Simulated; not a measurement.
A series of calculations on BiRh

### Relaxation

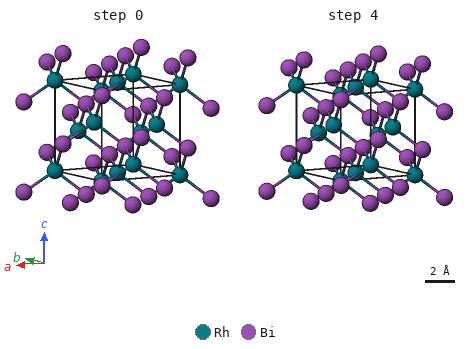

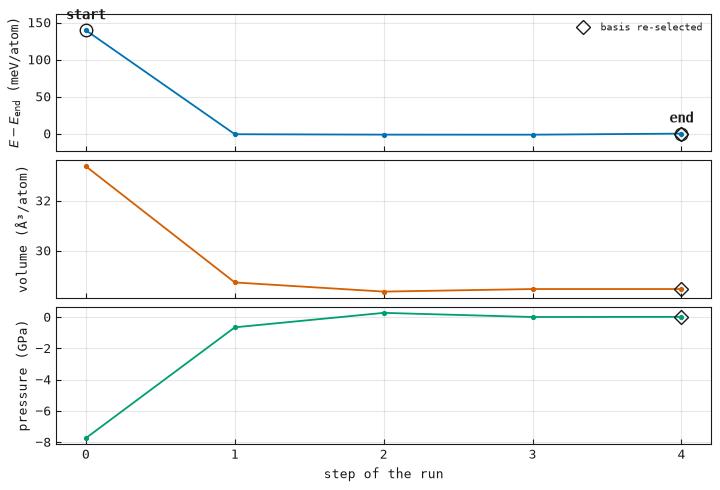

First and last geometry of a relaxation of crystalline BiRh (a generated structure, set up in F-43m), with the history of the run. Style: ball-and-stick. Shown: the conventional cell (4 times the calculation's cell), from a free direction. Lengths and directions refer to the drawn axes.

Case: cell and atoms relaxed from a first guess.

Level of theory: DFT, PBE, PAW with the program's default frozen-core files, scalar-relativistic. (plane-wave cutoff 420 eV; k-point mesh 9 × 9 × 9; occupations fermi dirac; smearing width 0.05 eV; no spin polarisation; cell and atoms relaxed; force threshold 0.005 eV/Å; at most 80 steps)

Q: Did the run converge, and what did it change?

A: It converged. The atoms keep their places relative to the cell (all moves are under 0.005 Å). The volume changes by −14.7 %, with a = b = c 6.439 → 6.106 Å (−5.2 %). Among the contacts that change: Bi–Rh 2.788 → 2.644 Å. The space group stays F-43m (No. 216). After 3 accepted moves (4 points after the start) the energy has fallen by 139 meV per atom. All forces vanish by symmetry, so only the cell relaxes. Pressure: −7.75 GPa at the start and 0.01 GPa at the end. At 1 point the geometry stayed and the basis and grid were re-selected for the new cell (energy shift of 1.4 meV per atom at most each time).

```tsv
step	E − E(0), meV/atom	pressure, GPa	volume, Å³/atom	note
0	0.00	-7.75	33.371	
1	-140.25	-0.66	28.725	
2	-140.81	0.27	28.358	
3	-140.86	0.00	28.460	
4	-139.42	0.01	28.460	same geometry, new basis
```

### A change

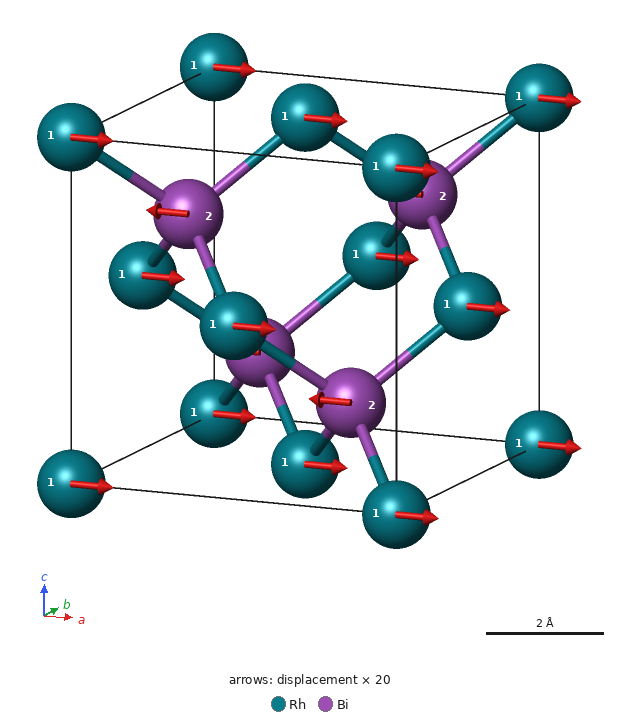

A crystal of BiRh (a generated structure, set up in F-43m). The red arrows show how the atoms are displaced, magnified 20 times. A ball-and-stick model of the conventional cell (4 times the calculation's cell), seen slightly off an axis. Lengths and directions refer to the drawn axes.

Theory: DFT, PBE, PAW with the program's default frozen-core files, scalar-relativistic. (plane-wave cutoff 420 eV; k-point mesh 9 × 9 × 9; occupations fermi dirac; smearing width 0.05 eV; no spin polarisation)

**Describe the change and its computed effect.**

Atoms are displaced by 0.04 Å: Bi2 0.04 Å along −a, Rh1 0.04 Å along +a. No relaxation follows. Energy change: +13.4 meV per atom. The pressure goes from 0.0 to 0.2 GPa. The principal stresses (compression positive) are 3.0 GPa along [0 1 −1], −2.3 GPa along [0 1 1], none along the third axis. The largest forces, 0.67 eV/Å, act on Rh1 and Bi2; on Rh1 it points along −a. The forces point straight back along the displacements (cosine −1.00). Near-neighbour distances before and after: Bi–Rh 2.644 → 2.599 to 2.691 Å. The space group (tolerance 0.01 Å) goes from F-43m (No. 216) to Imm2 (No. 44).

### Distortion

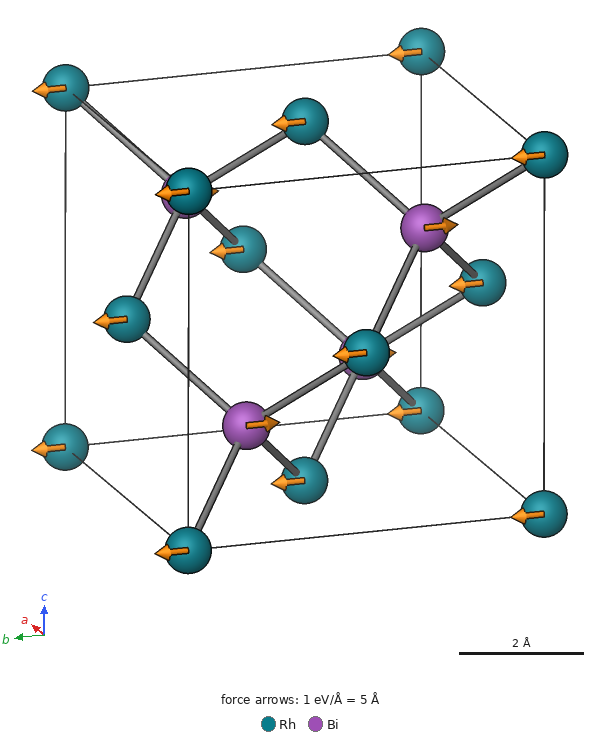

A changed version of solid BiRh (a generated structure, set up in F-43m), with the computed forces as orange arrows. Besides, the cell is strained by +0.5 % along [1 0 −1], −0.5 % along [1 0 1], none along the third axis (volume 0.0 %). A ball-and-stick model of the conventional cell (4 times the calculation's cell), seen from a free direction. Lengths and directions refer to the drawn axes.

All numbers below come from DFT, PBE, PAW with the program's default frozen-core files, scalar-relativistic. Set-up: plane-wave cutoff 420 eV; k-point mesh 9 × 9 × 9; occupations fermi dirac; smearing width 0.05 eV; no spin polarisation.

### Where do the forces point?

The atoms keep their fractional coordinates. No relaxation follows. Some distances before and after: Bi–Rh 2.644 → 2.635 to 2.653 Å. The space group (tolerance 0.01 Å) goes from F-43m (No. 216) to Imm2 (No. 44). The energy changes by less than 1 meV per atom. Pressure: 0.0 GPa before, 0.0 GPa after. The principal stresses (compression positive) are 0.4 GPa along [1 0 1], −0.4 GPa along [1 0 −1], none along the third axis. The largest forces, 0.12 eV/Å, act on Rh and Bi; on the Rh atom it points along +b.

Cost: 3 timed runs behind this (inputs of 2 atoms) took 7.2 to 27 s of wall time each, on one thread of Intel Xeon 6975P-C (Granite Rapids). Launch command: `dft run input.yaml --threads 1 --pin off --max-ram 2048MiB --backend cpu --events-out ev --progress --plain --runs-dir out`. The hosts were shared, and the program was a development build.
